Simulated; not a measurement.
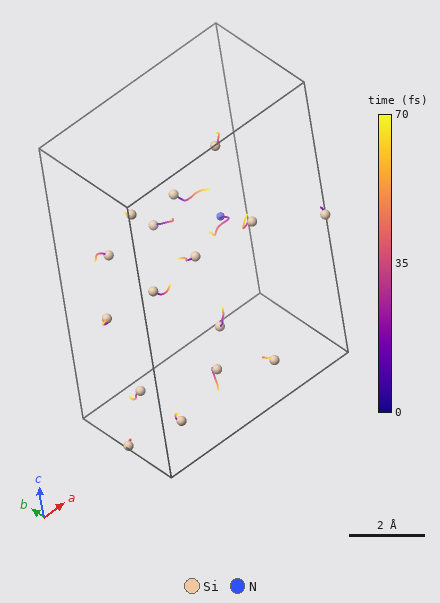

A Born-Oppenheimer molecular dynamics run of Si with an interstitial N (17 atoms in the cell), 70 fs long. It starts from the last geometry of an earlier run, with fresh velocities. Lines trace each atom's path, coloured by time; spheres stand at the starting positions. Seen slightly off an axis in the reduced simulation cell.

Method: DFT PBE, scalar-relativistic, plane waves, PAW. Settings: plane-wave cutoff 420 eV; k-point mesh 2 × 2 × 2; Fermi-Dirac smearing 0.002 eV; spin collinear; low-accuracy preset; Langevin thermostat (NVT); set temperature 2100 K; time step 1 fs; friction 0.005 per fs.

How do the atoms move?

Root-mean-square distances from the starting positions over the second half, with the common drift of all atoms taken out: N 0.62 Å, Si 0.44 Å. The run lasts only 70 fs, too short to tell vibration from diffusion. Bond changes: one Si–Si bond breaks at about 69 fs. Over the second half the temperature averages 1513 K (spread ±184 K). The potential energy still changes at the end, so equilibrium isn't shown. The potential energy in the second half lies on average 14.3 meV per atom above the first frame. The smearing is very narrow for so coarse a k-point mesh, which makes the forces of a metal noisy.

Limits of the set-up: the k-point mesh may be coarse for a cell with partly filled bands; the program's low-accuracy preset was used; the periodic images lie only 7.7 Å apart, so the values are limited by the cell's size.

Cost: 26 min on 1 thread of Arm Neoverse V1, on a shared host, peak memory 0.92 GiB.

PAW datasets: the set soft_1.
